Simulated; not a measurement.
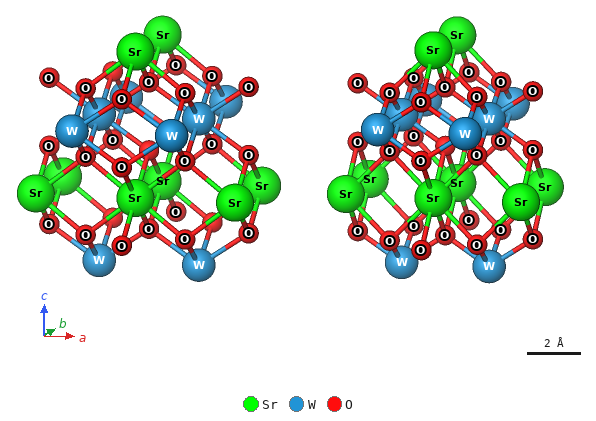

Two geometries of solid SrWO4 (built on the NaHoF4-123 type type), drawn at one scale. One is the start of a relaxation, the other its converged end. Style: ball-and-stick. Shown: the atoms within 5.0 Å of the atom that moves most (axes of the cell of the calculation), slightly off an axis.

These are results of DFT, PBEsol, plane waves, PAW, not measurements. (plane-wave cutoff 420 eV; k-point mesh 6 × 6 × 4; occupations fermi dirac; smearing width 0.03 eV; no spin polarisation; cell and atoms relaxed; force threshold 0.01 eV/Å; at most 120 steps)

Question: Which one is relaxed?

Answer: The right one is the relaxed one. The largest moves relative to the cell, 0.20 Å, are those of O atoms. W and Sr stay in place. Cell: a = b 3.945 → 3.469 Å (−12.1 %), c 5.677 → 5.731 Å (+1.0 %). Volume −21.9 %. Among the contacts that change: Sr–Sr 3.945 → 3.469 Å, O–W 2.374 → 2.074 Å, O–Sr 2.488 → 2.449 Å. Among the angles between lasting bonds that change: Sr–O–Sr 104.9° → 90.2°, Sr–O–W 109.8° → 112.8°. The space group stays P4/mmm (No. 123). Over 6 accepted moves (8 points after the start) the energy falls by 717 meV per atom. Largest force component: 2.9 eV/Å at the start, 0.006 eV/Å at the end. The pressure goes from −31.22 to −0.03 GPa. The SCF was repeated twice at an unchanged geometry on a basis and grid sized afresh for the cell, which shifted the energy by 3.7 meV per atom at most. Cost: 36 s on 2 threads of AMD EPYC 7571, on a shared host, peak memory 0.47 GiB.
